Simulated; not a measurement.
**ThSb: density, localisation and related maps**

Input file:

```
crystal:
  lattice:
    - [0.0, 3.5825486674, 3.5825486674]
    - [3.5825486674, 0.0, 3.5825486674]
    - [3.5825486674, 3.5825486674, 0.0]
  atoms:
    - { symbol: Th, position: [0.0, 0.0, 0.0] }
    - { symbol: Sb, position: [0.25, 0.25, 0.25] }
basis:
  ecutwfc: 500
  ecutrho_ratio: 4
kpoints:
  mp_grid: { grid: [8, 8, 8] }
hamiltonian:
  xc: r2scan
scf:
  occupations: { method: gaussian, width: 0.05 }
output:
  forces: true
  stress: true
  eigenvalues: true
  write_density: true
  write_potential: true
  elf: true
  volumetric_format: npy
```

Launched as:

```sh
dft run input.yaml --threads 2 --pin off --max-ram 3072MiB --backend cpu --events-out ev --progress --plain --runs-dir out
```

Below, planes, directions and counts refer to the conventional cell (a = 7.17 Å, b = 7.17 Å, c = 7.17 Å, α = 90.00°, β = 90.00°, γ = 90.00°).

Space group F-43m; started from the zincblende prototype, which need not be the ambient phase; changed on purpose from its base cell (volume × 1.040); computed without spin polarisation.

Level of theory: DFT r2SCAN, scalar-relativistic, plane waves, PAW.

In a PAW calculation such maps are meaningful between the atoms, not at the nuclei.

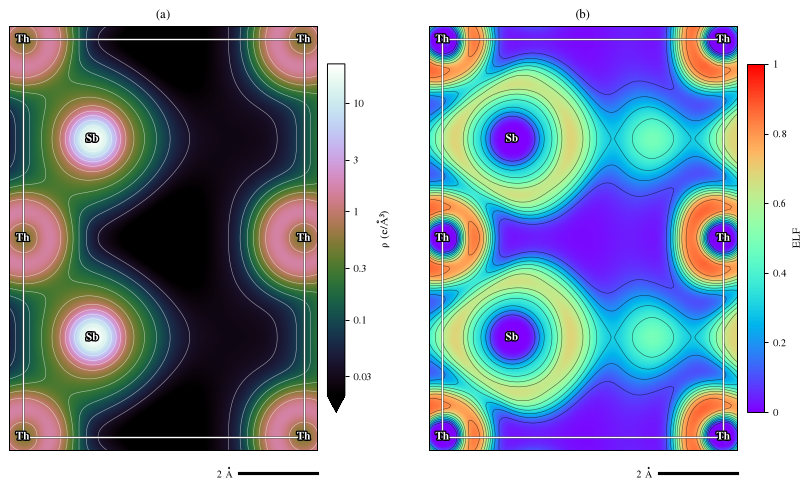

Figure 1. (a) valence charge density (pseudo); (b) ELF on the (110) plane of the conventional cell.

> What does the map show?

- Atoms in the plane: Th and Sb.
- Th–Sb (3.10 Å): ρ at the midpoint is about 0.31 e/Å³; the ELF peaks at about 0.60 in the valence shell of Sb, 1.3 Å from its nucleus, and drops to about 0.35 between the two atoms.
- Between the atoms the lowest density in this plane is 0.009 e/Å³.
- The features right at Th lie inside the PAW spheres, where the map follows smoothed inner orbitals and isn't to be read closely.

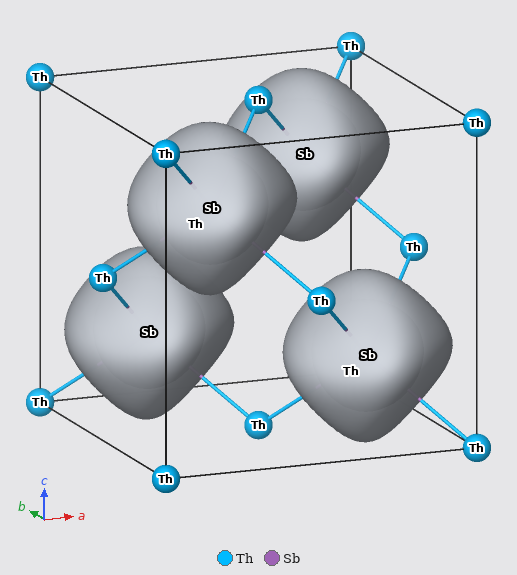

Figure 2. Isosurface of the electron localisation function at 0.55 (grey), seen slightly off an axis. Core shells and regions of very low density are left out. Sticks mark near contacts.

> Identify the bonds, lone pairs and shells in this picture.

At this value the surface marks out four regions wrapped around Sb (the valence shell of each), counted in one cell of 8 atoms. Regions shared between cells count once.

> Does the calculation give a band gap?

It has no gap at the Fermi level in this calculation.

Timing: a run of the r2SCAN single point behind this (2 atoms in its input) needed 7.1 s of wall time on 2 threads of Arm Neoverse V2, with a peak memory of 0.6 GiB. The host was shared, and the program was a development build.
